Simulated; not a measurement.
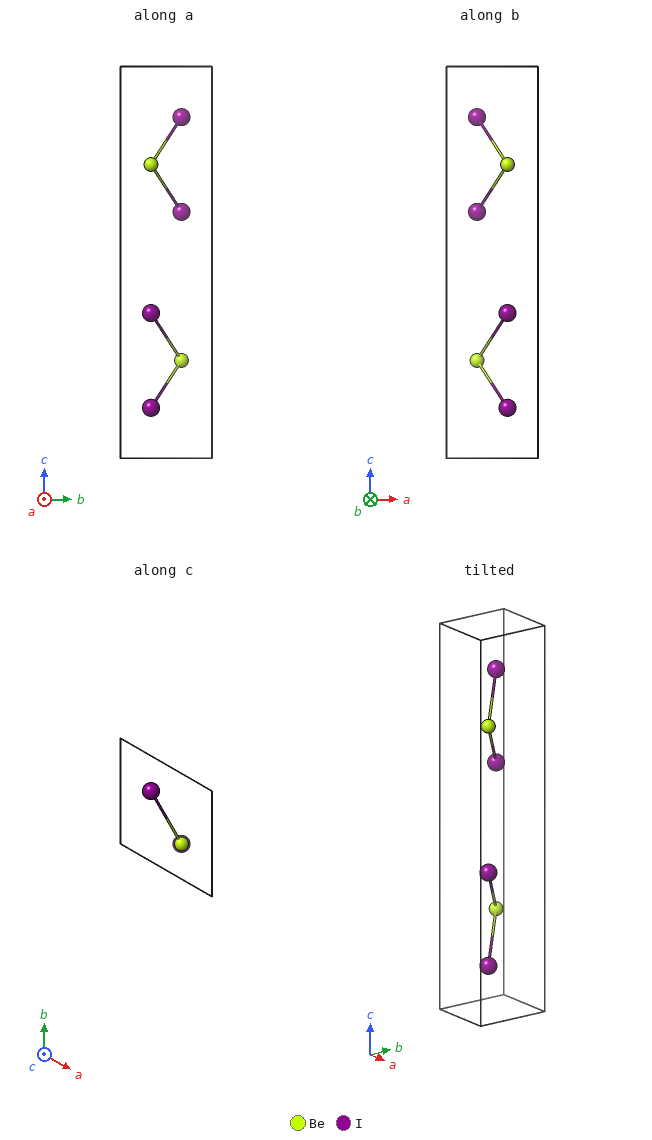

We look at a ball-and-stick model of the crystal along the a axis, along the b axis, along the c axis and slightly off an axis. One conventional unit cell is outlined, and atoms on its boundary appear in each equivalent place.

Lattice parameters: a = 3.784 Å, b = 3.784 Å, c = 14.044 Å, α = 90.00°, β = 90.00°, γ = 120.00°.

> Give the structure in the form of a table of Wyckoff sites, with free fractional coordinates to two decimals.

Space group P6_3/mmc (No. 194).
| atom | site | x | y | z |
| --- | --- | --- | --- | --- |
| Be | 2c | 0.3333 | 0.6667 | 0.25 |
| I | 4f | 0.6667 | 0.3333 | 0.37 |

The initial geometry was a structure type filled with these elements by a generator (whether the compound takes this form wasn't checked). Earlier steps of the study may have refined or changed the cell and positions. A calculation with the program used it as input.

Timing: the r2SCAN+rVV10 single point behind this (6 atoms in its input) took 48 s (wall time) on 2 threads of Intel Xeon at 2.5 GHz (Skylake/Cascade Lake), with a peak memory of 1.1 GiB. The host was shared, and the program was a development build.
